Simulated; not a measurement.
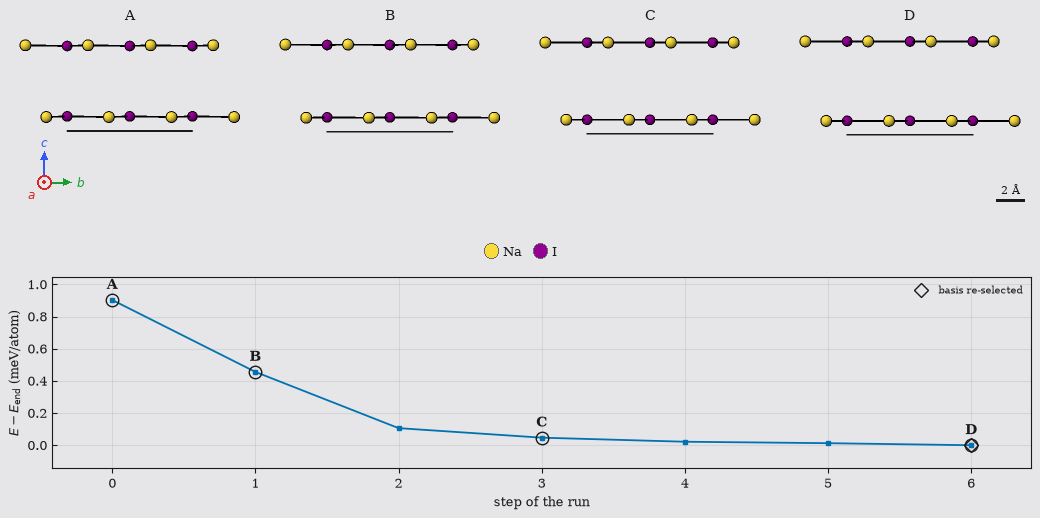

Frames of a relaxation of a free-standing layer of NaI (a generated structure, set up in P-3m1), marked on the history of the run. A ball-and-stick model of the 1 × 2 repeat of the cell, outlined in the plane, without the vacuum, seen along the a axis.

Theory: DFT PBE, scalar-relativistic, plane waves, PAW. (plane-wave cutoff 420 eV; k-point mesh 6 × 6 × 1; occupations gaussian; smearing width 0.02 eV; no spin polarisation; cell and atoms relaxed; force threshold 0.01 eV/Å; at most 80 steps)

### What happens along the run?

The largest moves relative to the cell and the layer's centre, 0.32 Å, are those of I atoms. By element the largest moves are I 0.32 Å, Na 0.28 Å. In the plane the drawn cell goes a 5.193 → 5.209 Å (+0.3 %), b 10.386 → 10.418 Å (+0.3 %). Near-neighbour distances that change, for instance: I–Na 2.999 → 3.007 Å. Over 5 accepted moves (6 points after the start) the energy falls by 0.9 meV per atom. The largest force component goes from 0.02 to 0.00024 eV/Å. The SCF was repeated once at an unchanged geometry on a basis and grid sized afresh for the cell, which shifted the energy by less than 0.05 meV per atom at most. Cost: 44 s on 1 thread of AMD EPYC 9R45 96-Core Processor (Zen 5), with other jobs on the host, peak memory 0.89 GiB. Energy changes below include the shifts from bases selected anew. From step 0 to 1: I atoms move most (0.07 Å), energy −0.4 meV per atom. From step 1 to 3: I atoms move most (0.17 Å), energy −0.4 meV per atom. From step 3 to 6: Na atoms move most (0.08 Å), energy 0.0 meV per atom.
